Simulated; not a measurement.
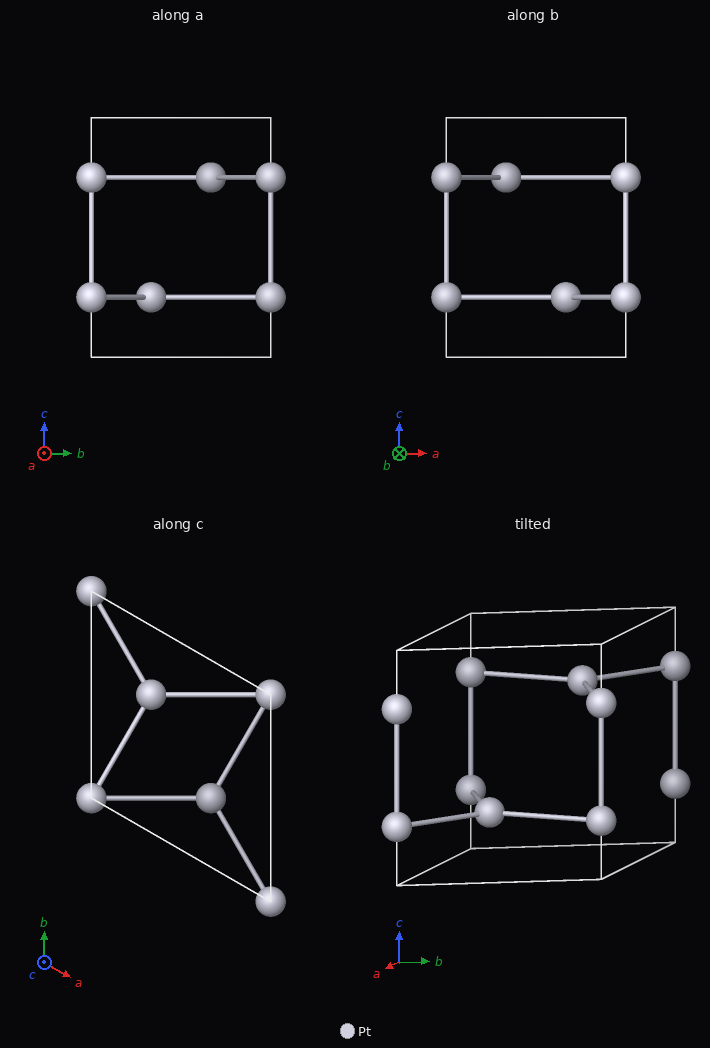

This ball-and-stick model is shown along the a axis, along the b axis, along the c axis and slightly off an axis. The parallelepiped is the conventional unit cell.

Lattice parameters: a = 4.3604 Å, b = 4.3604 Å, c = 5.0484 Å, α = 90.000°, β = 90.000°, γ = 120.000°.

Express the structure as a CIF with its space group and independent sites.

```cif
data_structure
_symmetry_space_group_name_H-M 'P 63/m m c'
_symmetry_Int_Tables_number 194
_cell_length_a 4.3604
_cell_length_b 4.3604
_cell_length_c 5.0484
_cell_angle_alpha 90.000
_cell_angle_beta 90.000
_cell_angle_gamma 120.000
_cell_volume 83.13
loop_
_atom_site_label
_atom_site_type_symbol
_atom_site_symmetry_multiplicity
_atom_site_Wyckoff_symbol
_atom_site_fract_x
_atom_site_fract_y
_atom_site_fract_z
_atom_site_occupancy
Pt1 Pt 2 b 0.0000 0.0000 0.2500 1
Pt2 Pt 2 d 0.3333 0.6667 0.7500 1
```

The starting point was a textbook structure type filled with this element (whether it is the usual form wasn't checked). The geometry was optimised with DFT PBE, scalar-relativistic, plane waves, PAW.

The PBE cell relaxation behind this (4 atoms in its input) took 53 s (wall time) on one thread (processor not recorded). The program was a development build.
